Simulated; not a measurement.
**Energy of LaSb along an even scaling of the cell**

System: LaSb (Fm-3m, 2 atoms in the cell).
Method: DFT HSE06, scalar-relativistic, plane waves, PAW, no spin polarisation.

The 6 runs differ only in the geometry, by an even scaling of the cell at fixed fractional positions.

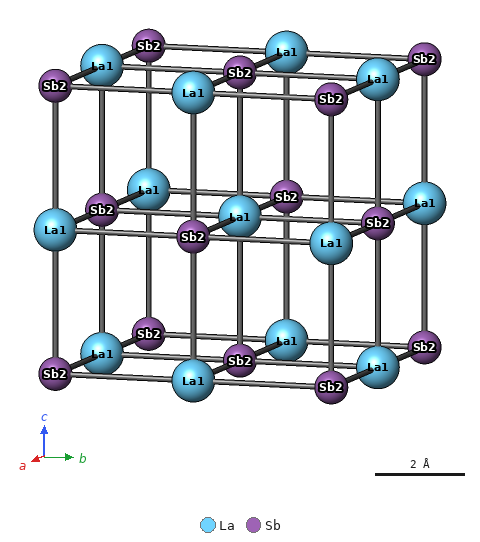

Figure 1. The structure of run 4 (ball-and-stick view of the cell 4 times as large as that of the calculation, set on its symmetry axes, seen slightly off an axis; atoms are numbered from 1 in the order of the input).

### Input of run 4
```yaml
crystal:
  lattice:
    - [0.0, 3.2717018092, 3.2717018092]
    - [3.2717018092, 0.0, 3.2717018092]
    - [3.2717018092, 3.2717018092, 0.0]
  atoms:
    - { symbol: La, position: [0.5, 0.5, 0.5] }
    - { symbol: Sb, position: [0.0, 0.0, 0.0] }
basis:
  ecutwfc: 420
  ecutrho_ratio: 4
kpoints:
  mp_grid: { grid: [6, 6, 6] }
hamiltonian:
  xc: hse06
scf:
  occupations: { method: gaussian, width: 0.05 }
output:
  forces: true
  stress: true
  eigenvalues: true
```

Command:
```bash
dft run input.yaml --threads 4 --pin off --max-ram 8192MiB --backend cpu --events-out ev --progress --plain --runs-dir out
```

Lattice vectors (Å) and fractional positions of run 4:
```
   0.000000    3.271702    3.271702
   3.271702    0.000000    3.271702
   3.271702    3.271702    0.000000
La  0.500000  0.500000  0.500000
Sb  0.000000  0.000000  0.000000
```

Run 2 differs from it as follows:
```diff
-    - [0.0, 3.2717018092, 3.2717018092]
-    - [3.2717018092, 0.0, 3.2717018092]
-    - [3.2717018092, 3.2717018092, 0.0]
+    - [0.0, 3.2450461762, 3.2450461762]
+    - [3.2450461762, 0.0, 3.2450461762]
+    - [3.2450461762, 3.2450461762, 0.0]
```

### Results, with one run withheld

| run | volume per atom (Å³) | free energy per atom, from the lowest run given (meV) | pressure (GPa) |
| --- | --- | --- | --- |
| 1 | 33.474 | 10.55 | 2.51 |
| 2 | 34.171 | ? | ? |
| 3 | 34.869 | 0.00 | 0.00 |
| 4 | 35.020 | 0.12 | −0.24 |
| 5 | 35.161 | 0.43 | −0.47 |
| 6 | 35.566 | 2.40 | −1.08 |

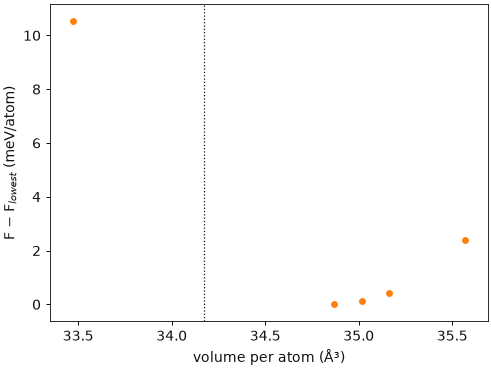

Figure 2. Free energy per atom of the runs given; the dotted line marks run 2.

Estimate the energy of run 2 from the others.

A cubic polynomial in V^(−2/3) (the Birch–Murnaghan form), fitted to the 5 runs given, misses them by under 0.01 meV per atom. With x = V^(−2/3) − 0.09381 Å⁻², it reads F = 0.022031 + 365.12 x + 1.5836e+06 x² − 1.4211e+06 x³ (meV per atom). At run 2 it gives 2.55 meV per atom, and the run itself gives 2.55. The slope of the fit gives a pressure −dF/dV of 1.19 GPa there, and the run prints 1.19 GPa. The fit has its minimum at 34.868 Å³ per atom, where V d²F/dV² gives 56.8 GPa: the bulk modulus at this level, since symmetry fixes the shape and the positions.

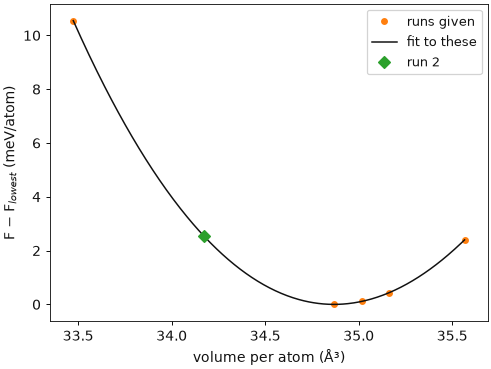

Figure 3. The fit and the withheld run.

### Output, shortened to warnings, some set-up lines, iterations and results (run 2)
```
Warning: output.stress: scf.convergence.dr2_threshold = 1e-7 eV (the SCF's general default) is looser than the 2e-10 eV advised for a printed stress (1e-10 eV for each atom of the cell: 2). What an SCF threshold leaves in a stress goes as its square root, and in the free energy as the threshold itself, and one threshold admits the most on a small cell: of the crystals measured, under no hybrid …
Warning: output.stress: scf.exx.energy_threshold = 1e-6 eV is looser than the 2e-8 eV advised for a stress under a hybrid functional (1e-8 eV for each atom of the cell: 2). Every SCF of the exchange loop can meet its threshold on dr2 while the loop round them stops early: no threshold on dr2 bounds what that leaves in the stress. Set scf.exx.energy_threshold to 2e-8 eV or tighter. The threshold …
Basis set: ecut = 420 eV, 1363 PW (Γ), exchange–correlation on 64×64×64 points (8 copies of the dense FFT grid, shifted against one another)
Symmetry: 48 space group operations
k-points: 16 of 216
Initial density: superposition of atomic densities (neutral atoms: chi_scale 0, normalization atom), corrected by the library's trained network
[...]
SCF iter   1: F=—  HF=-12737.122340 eV  |F-HF|=—  |Δ(HF+E_count)|=         —  Δρ=1.51e-3  dr2=3.18e-3  ethr=1.77e-3  ⟨swp⟩=6.0  Hψ=1266  notcnv=0
SCF iter   2: F=—  HF=-12737.123035 eV  |F-HF|=—  |Δ(HF+E_count)|=   6.94e-4  Δρ=6.79e-4  dr2=6.03e-4  ethr=1.22e-5  ⟨swp⟩=5.7  Hψ=997  notcnv=0
SCF iter   3: F=—  HF=-12737.122923 eV  |F-HF|=—  |Δ(HF+E_count)|=   1.12e-4  Δρ=2.81e-4  dr2=2.49e-5  ethr=9.04e-8  ⟨swp⟩=4.3  Hψ=1343  notcnv=0
SCF iter   4: F=—  HF=-12737.122970 eV  |F-HF|=—  |Δ(HF+E_count)|=   4.77e-5  Δρ=5.29e-5  dr2=7.74e-7  ethr=9.04e-8  ⟨swp⟩=3.4  Hψ=618  notcnv=0
SCF iter   5: F=-12737.122973 eV  HF=-12737.122973 eV  |F-HF|=1.10e-7  |Δ(HF+E_count)|=   2.33e-6  Δρ=1.24e-5  dr2=4.36e-8  ethr=2.98e-9  ⟨swp⟩=5.1  Hψ=717  notcnv=0
[... 9 lines ...]
SCF iter   1: F=—  HF=-12746.255719 eV  |F-HF|=—  |Δ(HF+E_count)|=         —  Δρ=2.72e-5  dr2=9.50e-7  ethr=9.40e-7  ⟨swp⟩=9.1  Hψ=878  notcnv=0
SCF iter   2: F=—  HF=-12746.255720 eV  |F-HF|=—  |Δ(HF+E_count)|=   1.45e-6  Δρ=1.34e-5  dr2=1.78e-7  ethr=3.18e-9  ⟨swp⟩=6.3  Hψ=988  notcnv=0  defer=10
SCF iter   3: F=—  HF=-12746.255720 eV  |F-HF|=—  |Δ(HF+E_count)|=   3.78e-8  Δρ=5.81e-6  dr2=2.18e-8  ethr=5.58e-10  ⟨swp⟩=4.2  Hψ=669  notcnv=0  defer=16
SCF iter   4: F=-12746.255721 eV  HF=-12746.255721 eV  |F-HF|=8.93e-10  |Δ(HF+E_count)|=   8.52e-8  Δρ=1.31e-6  dr2=1.36e-9  ethr=5.09e-11  ⟨swp⟩=6.4  Hψ=994  notcnv=0  …
SCF 3 converged in 4 iterations: F = -12746.255721 eV  dr2 = 1.36e-9
  Residual-converged pass: ⟨swp⟩=3.1  Hψ=618  notcnv=0  max |occ|·‖R‖ = 2.3e-6 eV (tolerance 2.4e-6 eV)  dr2=1.36e-9  dr2_onsite=1.40e-10  max |Δocc| = 1.0e-13
hybrid outer 2: dexx = +9.295e-7 eV, tail = 7.75e-9 eV, Δε = 3.60e-3 eV (about 6.84e-5 eV left of the loop's levels)
hybrid SCF converged: 2 outer / 11 inner (+5 warm-up), last move |dexx| = 9.30e-7 eV, tail = 7.75e-9 eV
Stability not checked: this state was not tested for a lower state beside it, because the functional holds exact exchange (a hybrid, or Hartree-Fock), whose exchange loop this test does not read (fock_operator; see scf.lower_state_search)
Free energy (F): -12746.255720 eV
Frozen-core exchange: fock
Harris-Foulkes:  -12746.255720 eV  (|F-HF|=8.93e-10)
Internal energy: -12746.255720 eV  (E = F + TS)
E sigma→0 (E₀):  -12746.255720 eV
Entropy (-TS):   -0.000000 eV (-0.000 meV/atom)
Fermi energy:    9.605460 eV
--- Per-component energies (eV) ---
  E_band       = -258.399377
  E_kinetic    = 399.053178
  E_local      = -2061.586922  (includes V_loc(G=0)·N_el)
  E_nonlocal   = 456.465607
  E_hartree    = 899.504806
  E_xc         = -224.426017
  E_vxc        = -196.769707  (∫ρ·V_xc dr)
  E_exx        = -62.463464  (= α·E_x^exact, valence–valence)
  E_paw        = -9993.880123  (= ΣΔE_a)
  E_vpaw       = -529.645484  (= ΣTr[D̂ρ^β])
  E_aug_tail   = -0.000002  (compensation charges beyond the density's cutoff)
  E_ewald      = -2158.778031
  E_core_change = -0.144752  (= ΣΔE_core)
  E_smearing   = -0.000000  (= −TS)
  E_closure    = 0.000000  (closes the sum)
  Σ components = -12746.255720   (vs F -12746.255720, Δ=1.82e-12)
--- Forces (eV/Å), atoms counted from 1 ---
  atom   1  La     0.00000000     0.00000000    -0.00000000
  atom   2  Sb    -0.00000000    -0.00000000    -0.00000000
  max |Σ_I F_I| component: 3.22e-30 eV/Å
--- Stress (GPa, compression-positive) ---
        1.193960      -0.000000       0.000000
        0.000000       1.193960       0.000000
       -0.000000       0.000000       1.193960
  P = ⅓ Tr σ = 1.1940 GPa (11.940 kbar)
```

Warnings of the run: the exchange loop's threshold is looser than advised for the stress; the SCF threshold is looser than advised for the printed stress.

Timing: 6 timed runs behind this (HSE06 single point; inputs of 2 atoms) took 70 s to 1.8 min of wall time each (median 78 s), on 4 threads of Intel Xeon at 2.5 GHz (Skylake/Cascade Lake). The hosts were shared, and the program was a development build.
